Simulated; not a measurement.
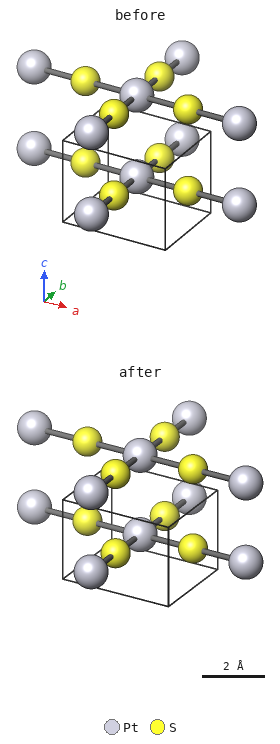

The structure of solid PtS2 (a generated structure, set up in Cmmm) before (top) and after (bottom) a relaxation, at one scale.

Style: ball-and-stick. Shown: the cell of the calculation, repeated 1 × 1 × 2 with one cell outlined, slightly off an axis.

Method: DFT PBE, scalar-relativistic, plane waves, PAW. Set-up: plane-wave cutoff 420 eV; k-point mesh 12 × 12 × 16; occupations gaussian; smearing width 0.1 eV; no spin polarisation; cell and atoms relaxed; force threshold 0.01 eV/Å; at most 80 steps.

> Describe what moved and what it gained.

Over 5 accepted moves (6 points after the start) the energy falls by 23.4 meV per cell of the calculation. All forces vanish by symmetry, so only the cell relaxes. Pressure: 0.10 GPa at the start and 0.01 GPa at the end. The SCF was repeated once at an unchanged geometry on a basis and grid sized afresh for the cell, which shifted the energy by less than 0.05 meV per cell of the calculation at most. The atoms keep their places relative to the cell (all moves are under 0.005 Å). The volume changes by +0.4 %, with a = b 4.830 → 4.843 Å (+0.3 %), c 2.769 → 2.692 Å (−2.8 %), γ 118.0° → 115.0°. Among the contacts that change: Pt–Pt 2.769 → 2.692 Å, Pt–S 2.415 → 2.422 Å. Bond angles that change, for instance: S–Pt–S 62.0° → 65.0°, S–Pt–S 118.0° → 115.0°. The space group stays Cmmm (No. 65).

Limits of the set-up: without a dispersion correction the spacing of layers or molecules that only dispersion holds together is unreliable.

Time and hardware: the PBE cell relaxation behind this (3 atoms in its input) took 2.3 min on one thread of Arm Neoverse V2, with a peak memory of 0.61 GiB. Launch command: `dft run input.yaml --threads 1 --pin off --max-ram 2560MiB --backend cpu --events-out ev --progress --plain --runs-dir out`. The host was shared with other jobs. The program was a development build.
